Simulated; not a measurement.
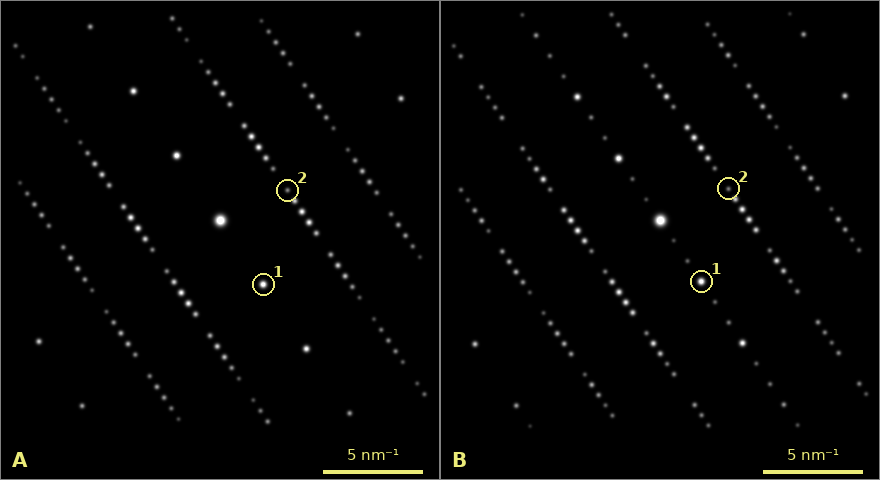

Kinematic electron diffraction patterns (300 kV, B = 0.5 Å², same scale) along [110] of the run's own cell, for the start and the end of one relaxation of TaN with DFT PBE, scalar-relativistic, plane waves, PAW. k mesh 12×12×3. The start is a generated model structure, and the relaxation ends in the nearest stationary point of its symmetry, not necessarily the ground state. Spot 1 is 0 0 -6 and spot 2 is -1 1 -1 in both.

Start structure:

```yaml
crystal:
  lattice:
    - [3.12987, 0.00000, 0.00000]
    - [-1.56494, 2.71055, 0.00000]
    - [0.00000, 0.00000, 15.23726]
  atoms:
    - { symbol: Ta, position: [0.00000, 0.00000, 0.00000] }
    - { symbol: N, position: [0.66667, 0.33333, 0.08333] }
    - { symbol: Ta, position: [0.33333, 0.66667, 0.16667] }
    - { symbol: N, position: [0.00000, 0.00000, 0.25000] }
    - { symbol: Ta, position: [0.66667, 0.33333, 0.33333] }
    - { symbol: N, position: [0.33333, 0.66667, 0.41667] }
    - { symbol: Ta, position: [0.00000, 0.00000, 0.50000] }
    - { symbol: N, position: [0.33333, 0.66667, 0.58333] }
    - { symbol: Ta, position: [0.66667, 0.33333, 0.66667] }
    - { symbol: N, position: [0.00000, 0.00000, 0.75000] }
    - { symbol: Ta, position: [0.33333, 0.66667, 0.83333] }
    - { symbol: N, position: [0.66667, 0.33333, 0.91667] }
```

> Which pattern belongs to the start structure, and which to the relaxed one?

A is the start: its cell gives d(1) = 2.540 Å, d(2) = 2.669 Å and an angle of 79.9°. B is the relaxed structure, with d(1) = 2.659 Å (+4.7 %), d(2) = 2.618 Å (-1.9 %) and 80.6°.

> Name reflections whose intensity changes strongly on relaxation.

0 0 10, 0 0 8, 0 0 4 come into sight; 1 -1 7 goes from 12 to 4.9 % of the strongest spot.

> Summarise the relaxation behind the change.

The volume changed by +0.3 % to 10.81 Å³ an atom; with the mean shift removed, the atoms moved by up to 0.10 Å relative to the cell; the space group stayed P6_3/mmc (No. 194); the free energy fell by 52 meV an atom. Relaxed cell: a = 3.064 Å, b = 3.064 Å, c = 15.951 Å, α = 90.00°, β = 90.00°, γ = 120.00°.

Timing: the PBE cell relaxation behind this (12 atoms in its input) needed 4.4 min of wall time on one thread of Arm Neoverse V2, with a peak memory of 0.55 GiB. The command was `dft run input.yaml --threads 1 --pin off --max-ram 2560MiB --backend cpu --events-out ev --progress --plain --runs-dir out`. The host was shared, and the program was a development build.
